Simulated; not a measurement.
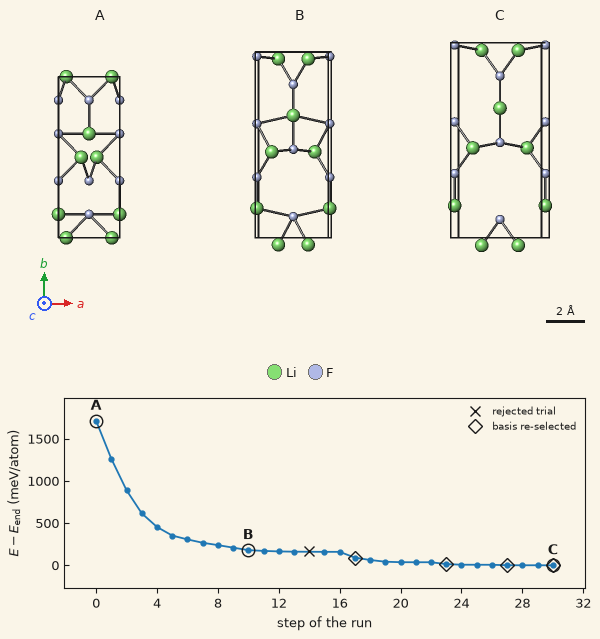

Frames of a relaxation of crystalline LiF (a generated structure, set up in C2) (coarse preliminary run), marked on the history of the run. A ball-and-stick model of the conventional cell (2 times the calculation's cell), seen along the c axis. Lengths and directions refer to the drawn axes.

These are results of DFT PBE, scalar-relativistic, plane waves, PAW, not measurements. (plane-wave cutoff 420 eV; k-point mesh 6 × 6 × 6; occupations gaussian; smearing width 0.1 eV; no spin polarisation; cell and atoms relaxed; force threshold 0.04 eV/Å; at most 70 steps)

What happens along the run?

Answer. Over 25 accepted moves (30 points after the start) the energy falls by 1714 meV per atom. Largest force component: 8 eV/Å at the start, 0.0077 eV/Å at the end. Pressure: 37.59 GPa at the start and 0.09 GPa at the end. The line search rejected the trial step at point 14 of the run, counted from 0. At 4 points the geometry stayed and the basis and grid were re-selected for the new cell (energy shift of 68.6 meV per atom at most each time). The atom that moves furthest relative to the cell is an F atom (1.41 Å along +b). Largest moves by element: F 1.41 Å, Li 0.98 Å. The drawn cell changes as follows: a 3.713 → 5.149 Å (+38.7 %), b 8.667 → 10.488 Å (+21.0 %), c 4.003 → 3.053 Å (−23.7 %), β 117.6° → 116.4°; the volume changes by +29.4 %. Some distances before and after: Li–Li 2.546 → 4.110 Å, F–Li 3.102 → 1.910 Å, Li–Li 1.794 → 2.968 Å, F–Li 1.857 → 2.679 Å. New near contacts form: F–Li (2.53 → 1.85 Å), F–Li (3.10 → 1.91 Å). Near contacts open: F–Li (1.86 → 2.68 Å). Among the angles between lasting bonds that change: Li–F–Li 90.4° → 164.0°, F–Li–F 62.3° → 104.2°, F–Li–F 121.9° → 91.8°. The space group stays C2 (No. 5). Cost: 4.3 min on 1 thread of Arm Neoverse V2 (shared host), peak memory 0.41 GiB. Energy changes below include the shifts from bases selected anew. From step 0 to 10: an F atom moves most (1.22 Å), volume +9.1 %, energy −1534 meV per atom. From step 10 to 30: an F atom moves most (0.21 Å), volume +18.6 %, energy −180 meV per atom.

```tsv
step	E − E(0), meV/atom	largest force component, eV/Å	pressure, GPa	volume, Å³/atom	note
0	0.00	8.0220	37.59	9.511	
1	-450.40	4.7722	22.97	10.335	
2	-824.03	3.6765	16.20	10.928	
3	-1097.80	2.4658	9.90	11.594	
4	-1258.98	2.1218	3.05	12.255	
5	-1360.67	1.3186	3.10	12.136	
6	-1406.43	1.2099	1.50	12.153	
7	-1446.25	0.5032	-1.18	12.089	
8	-1474.04	0.4878	-0.57	11.548	
9	-1504.03	0.5089	-1.28	11.001	
10	-1533.68	0.4836	-0.52	10.377	
11	-1542.62	0.1944	-3.34	10.245	
12	-1548.85	0.2049	3.18	9.540	
13	-1551.94	0.1569	1.24	9.991	
14	-1549.15	0.2011	-3.00	10.131	rejected
15	-1553.80	0.0517	0.20	9.981	
16	-1553.89	0.0123	-0.07	9.985	
17	-1622.54	0.0179	7.80	9.985	same geometry, new basis
18	-1650.58	0.0596	5.03	10.424	
19	-1671.00	0.0661	2.26	10.942	
21	-1677.21	0.0481	0.27	11.293	
22	-1677.11	0.0080	-0.05	11.346	
23	-1698.92	0.0068	1.91	11.346	same geometry, new basis
24	-1706.52	0.0382	0.97	11.663	
25	-1706.92	0.0315	-0.07	12.086	
26	-1707.31	0.0265	0.09	12.044	
27	-1712.54	0.0252	0.44	12.044	same geometry, new basis
28	-1713.11	0.0137	0.13	12.224	
29	-1712.94	0.0077	0.02	12.302	
30	-1714.06	0.0077	0.09	12.302	same geometry, new basis
```
